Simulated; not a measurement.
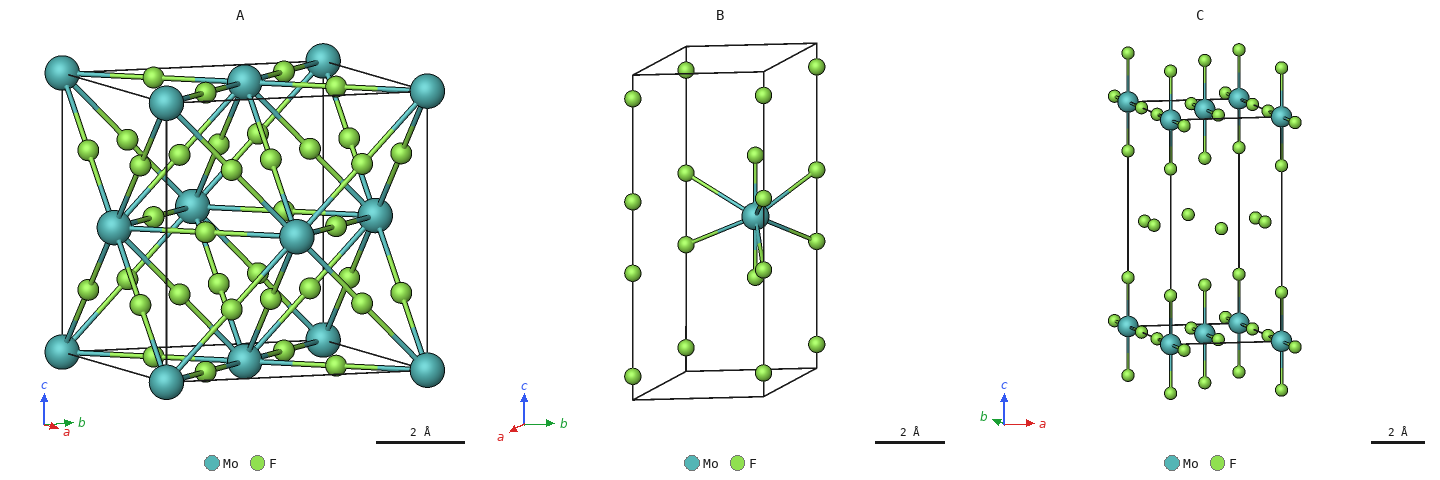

Three structures of MoF6, each relaxed to rest (conventional cells in solid outline, small ones repeated, each panel with its own scale). Method: DFT PBE, scalar-relativistic, plane waves, PAW, with collinear spins.

**Give the type and space group of each panel.**

A: 28 atoms a cell on a face-centred cubic lattice, Fm-3m; B: 7 atoms a cell on a primitive hexagonal lattice, P-6m2; C: 14 atoms a cell on a base-centred orthorhombic lattice, Cmmm.

**Rank them by energy, lowest first.**

C, then B (+450 meV/atom) and A (+612 meV/atom), energies at zero smearing.

**Collect the results in a table.**

| panel | structure | E − E(lowest) (meV/atom) | volume (Å³/atom) | gap (eV) |
| --- | --- | --- | --- | --- |
| C | Cmmm | 0 | 17.0 | metal |
| B | P-6m2 | 450 | 17.6 | 0.15 |
| A | Fm-3m | 612 | 9.6 | metal |

Some of these may be structure types tried for this composition rather than known phases, and the most stable form need not be among them. Gaps are taken on the k-mesh, the band path or extra points of each run.

Cost: 3 timed runs behind this (PBE cell relaxation; inputs of 7 atoms) took 60 s to 43 min of wall time each, on one thread of Arm Neoverse V1 or Intel Xeon at 2.7 GHz. The hosts were shared, and the program was a development build.
